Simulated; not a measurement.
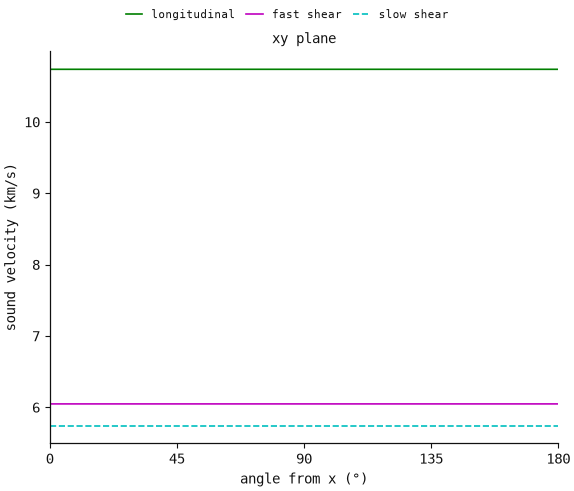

Figure. Sound velocities against the direction of travel in the xy plane, from the elastic constants and the density for AlN, space group P6_3mc (No. 186) (cell built by us, not taken from a database).

Along x the longitudinal wave runs at 10.74 km/s and the transverse ones at 6.05 and 5.74 km/s; along y the longitudinal wave runs at 10.74 km/s and the transverse ones at 6.05 and 5.74 km/s; along z the longitudinal wave runs at 11.32 km/s and the transverse ones at 5.74 and 5.74 km/s; along x + y they run at 10.74, 6.05 and 5.74 km/s (density 3.19 g/cm³). Over all directions E runs from 274 to 383 GPa, a ratio of 1.40. E is 312 GPa along x, 312 GPa along y and 383 GPa along z, and 275 GPa along the body diagonal x + y + z. The Hill averages are K = 193 GPa and G = 120 GPa, Poisson's ratio 0.24; K/G = 1.60.

Computed with an electronic-structure code: elastic stress-strain coefficients at zero temperature from small strains of the given cell, Voigt order xx yy zz yz xz xy, Cartesian axes of the cell vectors; plane waves with PAW datasets, Γ-centred k mesh. Level: PBE, no spin polarisation.

wave cutoff 420 eV; k mesh 12×12×2; occupations fixed; ions relaxed; strain amplitude 0.002.

Starting cell:
```yaml
crystal:
  lattice:
    - [3.11818, 0.00000, 0.00000]
    - [-1.55909, 2.70042, 0.00000]
    - [0.00000, 0.00000, 15.19836]
  atoms:
    - { symbol: Al, position: [0.00000, 0.00000, 0.18764] }
    - { symbol: Al, position: [0.00000, 0.00000, 0.68764] }
    - { symbol: Al, position: [0.33333, 0.66667, 0.52055] }
    - { symbol: Al, position: [0.66667, 0.33333, 0.02055] }
    - { symbol: Al, position: [0.33333, 0.66667, 0.85340] }
    - { symbol: Al, position: [0.66667, 0.33333, 0.35340] }
    - { symbol: N, position: [0.00000, 0.00000, 0.31279] }
    - { symbol: N, position: [0.00000, 0.00000, 0.81279] }
    - { symbol: N, position: [0.33333, 0.66667, 0.97926] }
    - { symbol: N, position: [0.66667, 0.33333, 0.47926] }
    - { symbol: N, position: [0.33333, 0.66667, 0.64637] }
    - { symbol: N, position: [0.66667, 0.33333, 0.14637] }
```

Input of the run:
```
crystal:
  lattice:
    - [3.1181788264, 0.0, 0.0]
    - [-1.5590894132, 2.7004220772, 0.0]
    - [0.0, 0.0, 15.1983573]
  atoms:
    - { symbol: Al, position: [0.0, 0.0, 0.187638] }
    - { symbol: Al, position: [0.0, 0.0, 0.687638] }
    - { symbol: Al, position: [0.3333333333, 0.6666666667, 0.52055] }
    - { symbol: Al, position: [0.6666666667, 0.3333333333, 0.02055] }
    - { symbol: Al, position: [0.3333333333, 0.6666666667, 0.853397] }
    - { symbol: Al, position: [0.6666666667, 0.3333333333, 0.353397] }
    - { symbol: "N", position: [0.0, 0.0, 0.312786] }
    - { symbol: "N", position: [0.0, 0.0, 0.812786] }
    - { symbol: "N", position: [0.3333333333, 0.6666666667, 0.979256] }
    - { symbol: "N", position: [0.6666666667, 0.3333333333, 0.479256] }
    - { symbol: "N", position: [0.3333333333, 0.6666666667, 0.646372] }
    - { symbol: "N", position: [0.6666666667, 0.3333333333, 0.146372] }
basis:
  ecutwfc: 420
kpoints:
  mp_grid: { grid: [12, 12, 2] }
hamiltonian:
  xc: pbe
scf:
  occupations: { method: fixed }
output:
  forces: true
  stress: true
  eigenvalues: true
  polarization: {}
elastic:
  mode: relaxed_ion
  stencil: two_point
```

Command:
```bash
dft run input.yaml --threads 4 --pin off --max-ram 8192MiB --backend cpu --events-out ev --progress --plain --runs-dir out
```

Run time: the PBE elastic-constant run behind this (12 atoms in its input) needed 4.4 min of wall time on 4 threads of Arm Neoverse V2, with a peak memory of 0.76 GiB. The host was shared with other jobs. The program was a development build.
